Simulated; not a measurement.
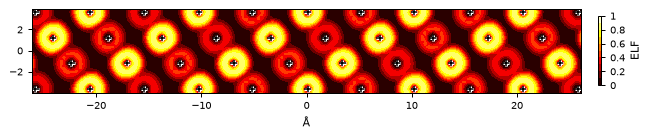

The ELF on a plane through atoms (crosses mark nuclei in the plane).

These are results of an electronic-structure code, DFT PBE, scalar-relativistic, plane waves, PAW, not measurements.

Candidates:
A. Sn2Pb3S5, a = 4.20 Å, b = 4.20 Å, c = 51.53 Å, α = 90.00°, β = 90.00°, γ = 120.00°. Space group R-3m; a structure generated by program, which may or may not match a known phase.
B. Al3InAs4, a = 4.09 Å, b = 8.18 Å, c = 11.56 Å, α = 90.00°, β = 90.00°, γ = 90.00°. Space group Amm2; a structure generated by program, which may or may not match a known phase; changed on purpose from its base cell (volume × 0.97, shape and atoms relaxed); computed pressure about 2 GPa in this cell.
C. In2Ga3As5, a = 4.18 Å, b = 4.18 Å, c = 29.77 Å, α = 90.00°, β = 90.00°, γ = 90.00°. Space group I-4m2; a structure generated by program, which may or may not match a known phase.

Which system is this?

Answer. Candidate A: Sn2Pb3S5 on the (110) plane of the conventional cell, which holds Sn, Pb and S. Sn–S (2.94 Å): the ELF peaks at about 0.85 in the valence shell of S, 0.8 Å from its nucleus, and drops to about 0.30 between the two atoms. Pb–S (2.99 Å): the ELF peaks at about 0.85 in the valence shell of S, 0.8 Å from its nucleus, and drops to about 0.20 between the two atoms.

Wall time of the runs: PBE fixed-volume relaxation (8 atoms), 31 s on 4 threads of Intel Xeon Platinum 8259CL (Skylake/Cascade Lake); PBE single point (2 runs, 10 atoms), 2.5 to 3.7 min each on 4 threads of Intel Xeon 6975P-C (Granite Rapids). This isn't a like-for-like benchmark. The hosts were shared, and the program was a development build.
